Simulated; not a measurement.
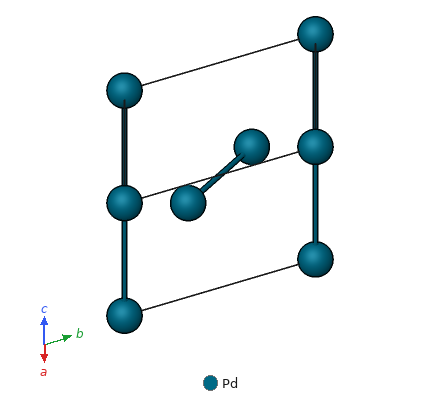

The structure, seen along [101]; the drawing may span several cells.

Structure (in its standard cell), coordinates from a relaxation with DFT, BLYP, plane waves (420 eV) with PAW, scalar-relativistic; the starting structure was generated, so it need not be a known form of this composition:

```
CELL_PARAMETERS angstrom
4.60493 0.00000 0.00000
-2.30246 3.98799 0.00000
0.00000 0.00000 2.73369
ATOMIC_POSITIONS crystal
Pd 0.00000 0.00000 0.00000
Pd 0.33333 0.66667 0.50000
Pd 0.66667 0.33333 0.50000
```

**What does the kinematic electron diffraction pattern along [101] look like at 120 kV (B = 0.3 Å²)?**

The spots form a centred rectangular net whose two shortest vectors correspond to d = 3.99 Å and 2.25 Å, 73.6° apart. They are 0 1 0 (itself too weak to see) and 1 0 -1. The pattern has symmetry 2mm. Reflections such as 0 1 0, 0 2 0, 2 -2 -2 are allowed by the space group alone, but for these atoms absent or too weak to see.

Strongest reflections with d > 0.81 Å, one of each family (|F|² from tabulated Gaussian fits of the electron scattering factors, times a small damping for the curvature of the Ewald sphere):

```json
{"hkl": "1 0 -1", "d (Å)": "2.255", "I (strongest = 100)": "100"}
{"hkl": "0 3 0", "d (Å)": "1.329", "I (strongest = 100)": "83"}
{"hkl": "2 -1 -2", "d (Å)": "1.175", "I (strongest = 100)": "60"}
{"hkl": "1 2 -1", "d (Å)": "1.320", "I (strongest = 100)": "36"}
{"hkl": "2 2 -2", "d (Å)": "0.881", "I (strongest = 100)": "25"}
{"hkl": "1 3 -1", "d (Å)": "1.025", "I (strongest = 100)": "18"}
```

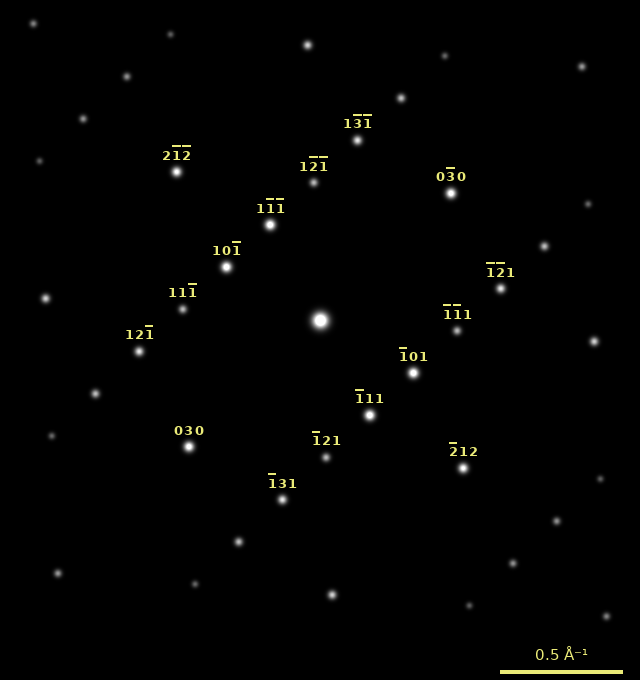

Calculated pattern, seen from the source side with [101] pointing towards the source.

Cost: the BLYP relaxation behind this (3 atoms in its input) took 17 s (wall time) on 2 threads (processor not recorded). The program was a development build.
